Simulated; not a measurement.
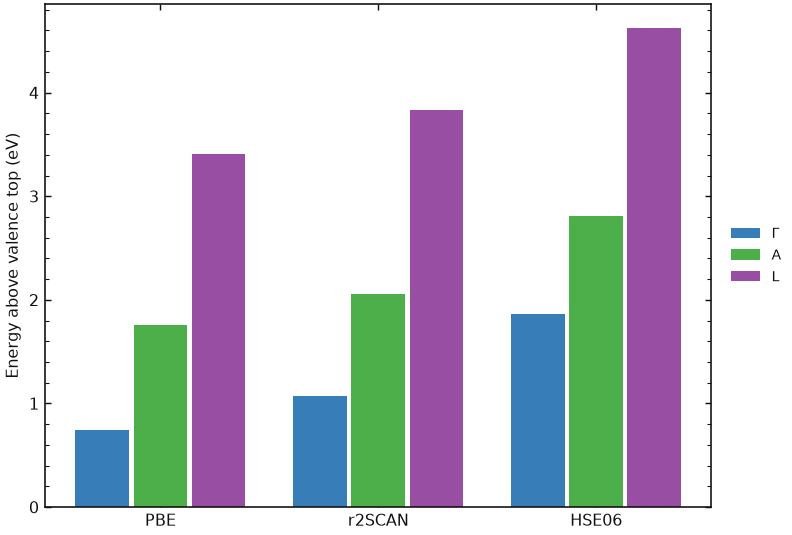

Lowest conduction level at each named k point, counted from the valence-band top at Γ, by several methods on one cell of InGa3N4 (ordered alloy on wurtzite lattice), space group P3m1, 8 atoms in the cell, relaxed with r2SCAN; a = 3.267 Å, c = 10.718 Å (hexagonal axes). All runs are without spin-orbit coupling and carry no moments. The cell is at 5 GPa in PBE.

| method | program | Γ (eV) | A (eV) | L (eV) |
| --- | --- | --- | --- | --- |
| PBE | unnamed code | 0.74 | 1.76 | 3.41 |
| r2SCAN | unnamed code | 1.07 | 2.06 | 3.83 |
| HSE06 | unnamed code | 1.86 | 2.81 | 4.62 |

One method is left out: PBE0. Predict its row. It was run as: PBE0, built-in PAW set, 6×6×2 k mesh, 420 eV cutoff, fixed occupations.

Answer. PBE0 keeps the long-range exact exchange that HSE06 screens off, so it lies above HSE06, here by 0.68 eV at Γ. PBE0 gives 2.54 eV at Γ, 3.51 eV at A and 5.34 eV at L, which is +1.80 eV from PBE at Γ.

Does PBE0 shift these levels rigidly from PBE?

Answer. The shifts are +1.80 eV at Γ, +1.75 eV at A and +1.93 eV at L, and at points that aren't plotted +1.92 eV (M), +1.81 eV (K) and +1.85 eV (H): over the named points that both runs hold, a spread of 0.18 eV on a mean of 1.84 eV, so one shift describes them well.

How do the methods rank at Γ?

Answer. From low to high: PBE 0.74, r2SCAN 1.07, HSE06 1.86, PBE0 2.54 eV.

Settings. PBE: built-in PAW set, 12×12×4 k mesh, 420 eV cutoff, Fermi-Dirac smearing of 0.02 eV. r2SCAN: built-in PAW set, 12×12×4 k mesh, 500 eV cutoff, fixed occupations. HSE06: built-in PAW set, 6×6×2 k mesh, 420 eV cutoff, fixed occupations.

The cell was built by a generator and needn't be a form met in nature. r2SCAN, HSE06 and PBE0: the PAW data sets were made with another functional. LDA, GGA and most meta-GGA functionals understate gaps. HSE06 and PBE0: the k mesh is thin for exact exchange.

Wall-clock times with 8 atoms in the input: PBE band structure, 12 s; r2SCAN single point, 20 s; HSE06 single point, 84 s; PBE0 single point, 85 s. They ran on 4 threads of Arm Neoverse V2. Launch command: `dft run input.yaml --threads 4 --pin off --max-ram 6451MiB --backend cpu --events-out ev --progress --plain --runs-dir out`. Each time covers all that its run computed. The hosts were shared with other jobs. The program was a development build.
